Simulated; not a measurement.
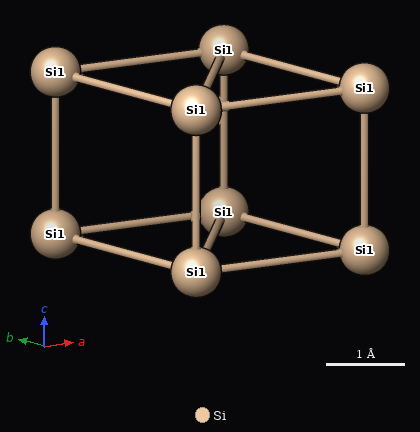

**Figure 1.** The input geometry (ball-and-stick view of the cell of the calculation, seen at an oblique angle; atoms are numbered from 1 in the order of the input). Near neighbours in the crystal (not all of them lie inside the picture): Si has 8 Si at 2.23 to 2.34 Å.

## Run report: Si, single-point calculation

Si (1 atom in the cell), computed with DFT, PBE, PAW with the program's default frozen-core files, scalar-relativistic, no spin polarisation.

It belongs to a series of runs on one base structure; here: volume scaled by 0.7, PAW files. Figures and captions count atoms from 1; the log counts them from 0 in places.

### The input
```yaml
crystal:
  lattice:
    - [2.3375225675, 0.0, 0.0]
    - [-1.1687612837, 2.0243539253, 0.0]
    - [0.0, 0.0, 2.2291489091]
  atoms:
    - { symbol: Si, position: [0.0, 0.0, 0.0] }
kpoints:
  mp_grid: { grid: [16, 16, 15] }
scf:
  occupations: { method: fermi_dirac, width: 0.08 }
hamiltonian:
  xc: pbe
  pseudopotentials: { kind: paw }
output:
  forces: true
  stress: true
  eigenvalues: true
  populations: true
  write_density: true
  write_potential: true
  elf: true
  volumetric_format: npy
```

Launched with:
```bash
dft run input.yaml --threads 1 --pin off --max-ram 2048MiB --backend cpu --events-out ev --progress --plain --runs-dir out
```

### What the program printed
```
Engine: dft, x86_64-unknown-linux-gnu
Pseudopotentials: kind: paw
Pseudopotential: Si, paw, valence charge 4, recommended cutoff 420 eV (normal), Si.paw
Functional definition: PBE
  parameter kappa = 0.804
  parameter beta = 0.06672455060314922
  exchange = pbe_x(kappa = kappa, mu = beta*pi^2/3)
  correlation = pbe_c(beta = beta)
Crystal: 1 atoms, lattice volume = 10.548 Å³
Basis set: ecut = 420 eV, 211 PW (Γ), exchange–correlation on 32×32×30 points (8 copies of the dense FFT grid, shifted against one another)
Bands: 6, of which v1, the nominal top of the filled ones, is band 2 counted from 1 (1 counted from 0)
Symmetry: 24 space group operations
Space group: P6/mmm (ITA 191), of the structure as read, at distance tolerance 2.2e-5 Å
k-points: 240 of 3840
Non-local potential: Si, projectors of the file, l = 0: 2, l = 1: 2, l = 2: 2
PAW form: soft (Blöchl's): semilocal exchange-correlation on the pseudo side does not see the compensation charge
PAW one-centre angular grid: Si, 110 points (default); XC on 64 Gauss nodes
Initial density: superposition of atomic densities (neutral atoms: chi_scale 0, normalization atom), corrected by the library's trained network
Initial wavefunctions: pseudopotential atomic-orbital guess
Functional: x = pbe(κ = 0.804, μ = 0.2195149727645171), c = pbe(β = 0.06672455060314922)
SCF iter   1: F=—  HF=-634.636655 eV  |F-HF|=—  |Δ(HF+E_count)|=         —  Δρ=4.68e-3  dr2=1.58e-3  ethr=1.77e-3  ⟨swp⟩=5.8  Hψ=13907  notcnv=0
preconditioner: auto → none  [metal: Δε(μ)=0.057 eV  Ē_g=17.059 eV  σ=0.080 eV  W_gap=0.17  n_scr=0 (ndim 8)  ℏωp=22.9 eV  f_vac=0.000  D(μ)=0.34/eV (n_scr^D=0)]
SCF iter   2: F=—  HF=-634.636312 eV  |F-HF|=—  |Δ(HF+E_count)|=   3.43e-4  Δρ=1.86e-3  dr2=2.02e-4  ethr=3.94e-5  ⟨swp⟩=1.0  Hψ=3363  notcnv=0
SCF iter   3: F=—  HF=-634.636293 eV  |F-HF|=—  |Δ(HF+E_count)|=   1.87e-5  Δρ=2.32e-4  dr2=1.64e-6  ethr=5.05e-6  ⟨swp⟩=1.9  Hψ=1814  notcnv=0
SCF iter   4: F=—  HF=-634.636384 eV  |F-HF|=—  |Δ(HF+E_count)|=   9.10e-5  Δρ=1.72e-5  dr2=1.91e-8  ethr=4.09e-8  ⟨swp⟩=2.3  Hψ=1913  notcnv=0
iter 5 did not close the SCF: its close was put off for the readings that it lacked (scf_convergence_deferred on its scf_iter line)
SCF iter   5: F=-634.636384 eV  HF=-634.636384 eV  |F-HF|=1.34e-10  |Δ(HF+E_count)|=  7.23e-10  Δρ=1.72e-6  dr2=2.76e-10  ethr=4.77e-10  ⟨swp⟩=2.0  Hψ=1899  notcnv=0
SCF iter   6: F=-634.636384 eV  HF=-634.636384 eV  |F-HF|=4.55e-13  |Δ(HF+E_count)|=  9.83e-11  Δρ=1.34e-7  dr2=7.18e-13  ethr=6.91e-12  ⟨swp⟩=3.5  Hψ=5586  notcnv=0
SCF 1 converged in 6 iterations: F = -634.636384 eV  dr2 = 7.18e-13
  greatest PAW one-centre occupation: 0.679 electrons in one spin orbital (limit 2), on the Si atom at site 0 (counted from 0), in its partial waves of l = 0
SCF converged after 6 iterations
Free energy (F): -634.636384 eV
Harris-Foulkes:  -634.636384 eV  (|F-HF|=4.55e-13)
Internal energy: -634.629194 eV  (E = F + TS)
E sigma→0 (E₀):  -634.632789 eV
Entropy (-TS):   -0.007191 eV (-7.191 meV/atom)
Fermi energy:    15.333937 eV
--- Per-component energies (eV) ---
  E_band       = 33.693562
  E_kinetic    = 50.054875
  E_local      = 9.716514  (includes V_loc(G=0)·N_el)
  E_nonlocal   = 27.807516
  E_hartree    = 0.569828
  E_xc         = -59.408545
  E_vxc        = -52.294481  (∫ρ·V_xc dr)
  E_paw        = -513.141127  (= ΣΔE_a)
  E_vpaw       = -2.730525  (= ΣTr[D̂ρ^β])
  E_aug_tail   = 0.000006  (compensation charges beyond the density's cutoff)
  E_ewald      = -150.228261
  E_smearing   = -0.007191  (= −TS)
  E_closure    = 0.000000  (closes the sum)
  Σ components = -634.636384   (vs F -634.636384, Δ=0.00e0)
--- Forces (eV/Å), atoms counted from 1 ---
  atom   1  Si     0.00000000     0.00000000     0.00000000
  max |Σ_I F_I| component: 5.14e-34 eV/Å
--- Stress (GPa, compression-positive) ---
       84.172627       0.000000       0.000000
        0.000000      84.172627       0.000000
        0.000000       0.000000      84.228987
  P = ⅓ Tr σ = 84.1914 GPa (841.914 kbar)
--- Band table (eV; the first three rows and the last of 240) ---
  k-point 0: bands = ["-2.1075", "22.8712", "25.4021", "29.1842", "29.1842", "30.1891"]
  k-point 1: bands = ["-1.9787", "20.9167", "27.3369", "29.2880", "29.2880", "30.2774"]
  k-point 2: bands = ["-1.5931", "18.1383", "29.5940", "29.5940", "30.0320", "30.5426"]
  k-point 239: bands = ["13.0363", "14.2429", "14.5626", "17.8498", "19.1153", "20.5536"]
--- Löwdin populations: 1 site ---
  site symbol       q [e]
     0     Si      3.9018
  spilling = 0.024562 (of n_electrons = 4.000000)
```

### File populations.tsv
```
# site	symbol	l	j	q
# orbitals = lowdin
# n_electrons = 4.000000
# spilling = 0.024562
0	Si	0_3S	-	1.123541
0	Si	1_3P	-	2.778210
```

### File v_z.tsv
```
# z_ang	v_es[eV]	v_tot[eV]
# format = dft-planar-average/11
# xc	pbe
# density_cutoff_ev	1680
# datasets	Si=:simpson_from_first_knot:soft
# lattice	2.337522567	-0.000000000	0.000000000
# lattice	-1.168761284	2.024353925	0.000000000
# lattice	0.000000000	0.000000000	2.229148909
# sites	1
# site	14	0.000000000	0.000000000	0.000000000
0.000000	-8.991616e0	-2.345274e1
0.148610	-7.958058e0	-2.220829e1
0.297220	-5.032143e0	-1.868495e1
0.445830	-6.791218e-1	-1.340748e1
0.594440	4.308842e0	-7.640615e0
0.743050	8.781509e0	-2.772931e0
0.891660	1.161019e1	3.810792e-1
1.040269	1.287629e1	1.821019e0
1.188879	1.287629e1	1.821019e0
1.337489	1.161019e1	3.810792e-1
1.486099	8.781509e0	-2.772931e0
1.634709	4.308842e0	-7.640615e0
1.783319	-6.791218e-1	-1.340748e1
1.931929	-5.032143e0	-1.868495e1
2.080539	-7.958058e0	-2.220829e1
```

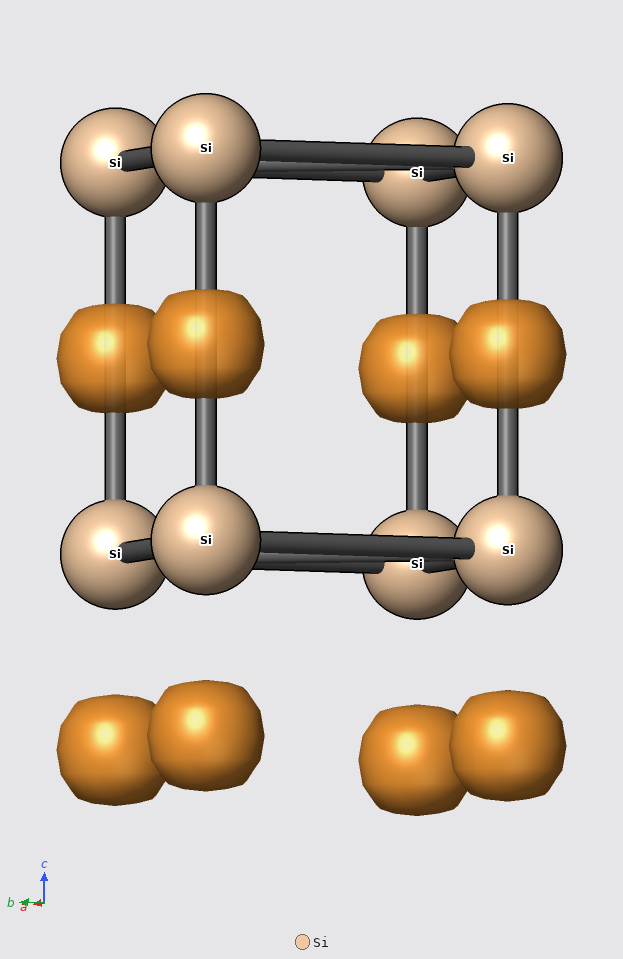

**Figure 2.** Isosurface of the ELF at 0.85 (orange), seen at an oblique angle. Core shells and regions of very low density are left out. Sticks mark near contacts. The outline is the cell set on symmetry axes. Profiles from the grid: Si–Si (2.23 Å): the ELF peaks at about 0.90 between the atoms (localised, shared-pair bonding). The fields are those of the smooth PAW valence density.

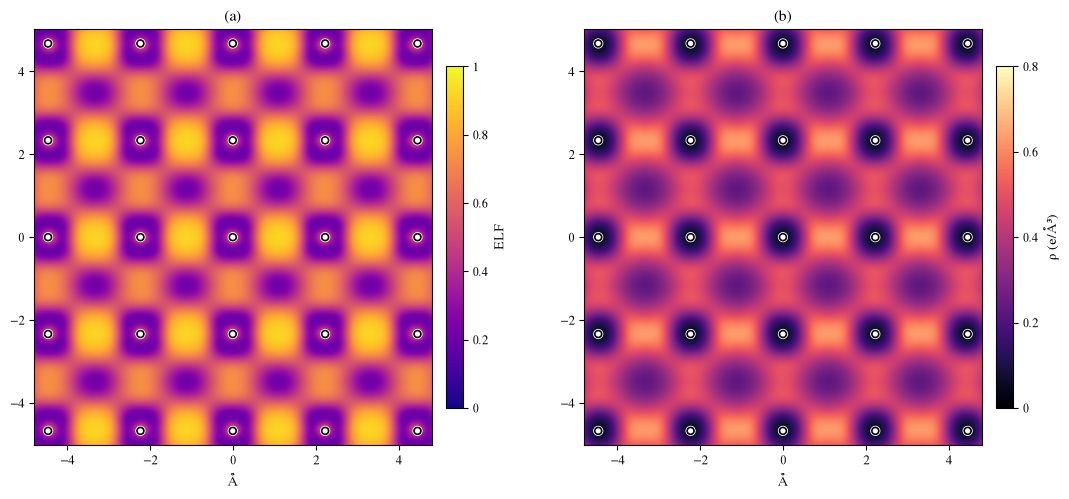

**Figure 3.** (a) ELF; (b) valence electron density on the (11̄0) plane of the conventional cell. Circles mark the nuclei in the plane (Si). The section cuts through Si sites. Si–Si (2.23 Å): ρ is about 0.63 e/Å³ halfway, a local maximum along the line; the ELF peaks at about 0.90 between the atoms, which marks localised, shared-pair bonding. Si–Si (2.34 Å): ρ at the midpoint is about 0.5 e/Å³, a local maximum along the line; the ELF peaks at about 0.75 between the atoms (a covalent bond). Away from the nuclei the density in this plane falls to 0.23 e/Å³ at its lowest.

### Results in brief

- outcome: converged
- space group (tolerance 0.01 Å): P6/mmm (191)
- electrons treated: 4
- free energy: −634.6364 eV
- Fermi energy: 15.334 eV
- pressure: 84.19 GPa
- largest force (length of the vector): under 0.001 eV/Å
- hardware: 1 thread of Intel Xeon (Granite Rapids), 32 GiB of memory available, shared host
- wall time: 0.89 s
- peak memory: 0.32 GiB

### Notes

The cell is under a pressure of 84 GPa at this level, so it is not at its volume of zero pressure.
